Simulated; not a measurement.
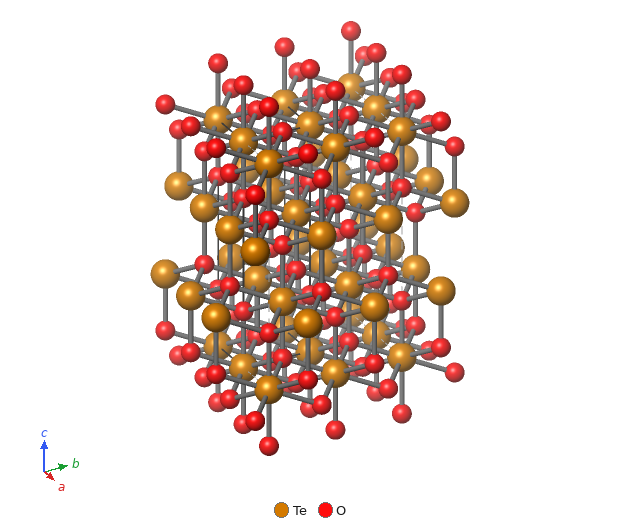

System TeO₂; source of the atomic positions: the end point of a relaxation at fixed volume with DFT PBEsol, scalar-relativistic, plane waves, PAW; the starting structure was generated, so it need not be a known form of this composition.

Bonds are taken as O–Te below 2.6 Å; no other contact counts. The graph is simplified in the usual way: terminal and isolated atoms are pruned, two-connected atoms become edges.

Question: What kind of net remains, and which atoms are its nodes?

Answer: A binodal (4,8)-connected, three-periodic net: O is a 4-connected node; Te is an 8-connected node, in the ratio 2:1.

Question: Which named net is it?

Answer: It is the flu net, known from fluorite.

Question: Is the net interpenetrated?

Answer: It is a single net, without interpenetration.

Question: Give the point symbol of each node (shortest cycle at each angle).

Answer: O: 4^6; Te: 4^12.6^12.8^4.

Question: Give the first eight terms of the coordination sequence (nodes one, two, three … edges away).

Answer: O: 4, 22, 24, 82, 64, 182, 124, 322; Te: 8, 12, 48, 42, 128, 92, 248, 162.

The simplified net, drawn on the atoms' positions. Nodes are coloured by element. Edges to nodes outside the piece are drawn as stubs.

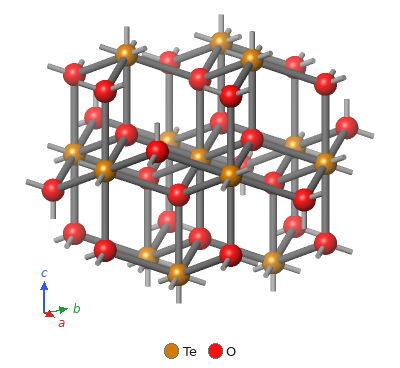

Time and hardware: the PBEsol fixed-volume relaxation behind this (3 atoms in its input) needed 4.5 s on 4 threads (processor not recorded). The program was a development build.
